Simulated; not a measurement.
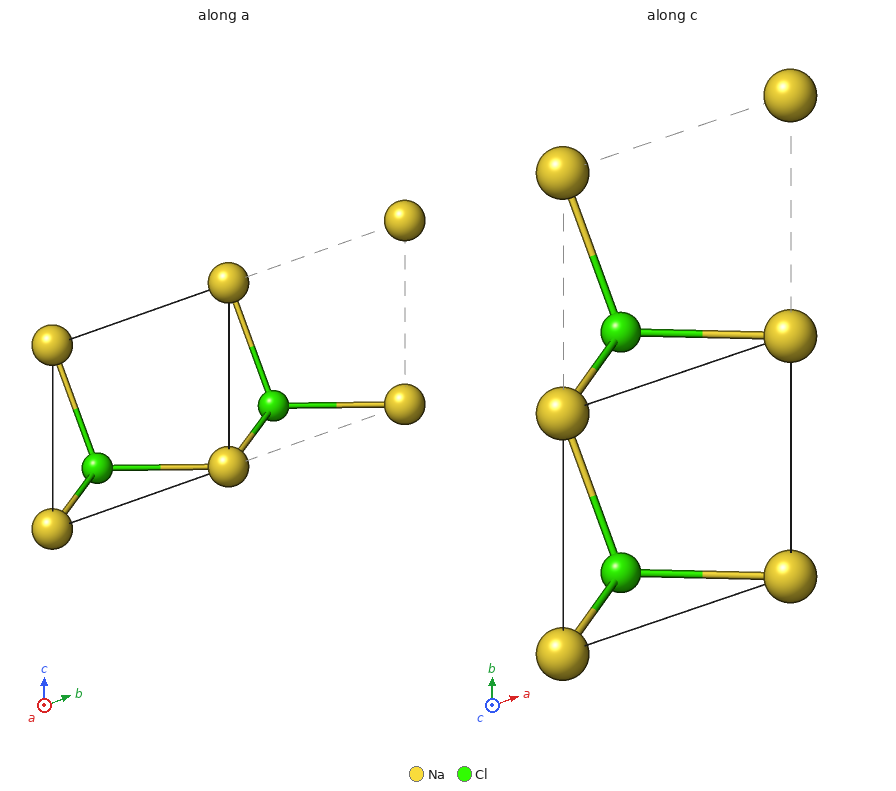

An orthographic ball-and-stick view of the structure, along the a axis and along the c axis. One simulation cell is drawn solid; the view covers 1×2×1 cells.

The input:
```yaml
crystal:
  lattice:
    - [-0.0385909107, 3.0872728532, 3.0872728532]
    - [3.0872728532, -0.0385909107, 3.0872728532]
    - [3.0486819425, 3.0486819425, 0.0]
  atoms:
    - { symbol: Na, position: [-0.0028436886, -0.0028436886, 0.0028436886] }
    - { symbol: Cl, position: [0.2528436886, 0.2528436886, 0.2471563114] }
kpoints:
  mp_grid: { grid: [8, 8, 8] }
  band_path:
    path:
      - [0.0, 0.0, 0.0]
      - [-0.5, -0.5, 0.0]
      - [-0.375, -0.375, 0.25]
      - [-0.375, 0.0, 0.375]
      - [0.0, 0.0, 0.5]
      - [-0.5, -0.25, 0.25]
    npoints: 1
hamiltonian:
  xc: pbe
scf:
  occupations: { method: fermi_dirac, width: 0.02 }
  n_extra_bands: 4
output:
  forces: true
  stress: true
  eigenvalues: true
```

Electronic-structure method: DFT, PBE, plane waves, PAW. Parameters: 420 eV cutoff, k-points on an 8×8×8 grid, Fermi-Dirac smearing of 0.02 eV, no spin polarisation.

### Predict the gap.

An insulator at this level, with a gap of 4.91 eV, direct.

### Under what pressure is the structure?

The computed pressure is 0.7 GPa (compressed: it would expand).

The structure comes from a structure type filled with these elements by a generator (whether the compound takes this form wasn't checked). The cell was then strained or its atoms displaced on purpose. A calculation with the program used it as input.

Time and hardware: the PBE single point behind this (2 atoms in its input) took 3.3 s (wall time) on 2 threads (processor not recorded). The program was a development build.
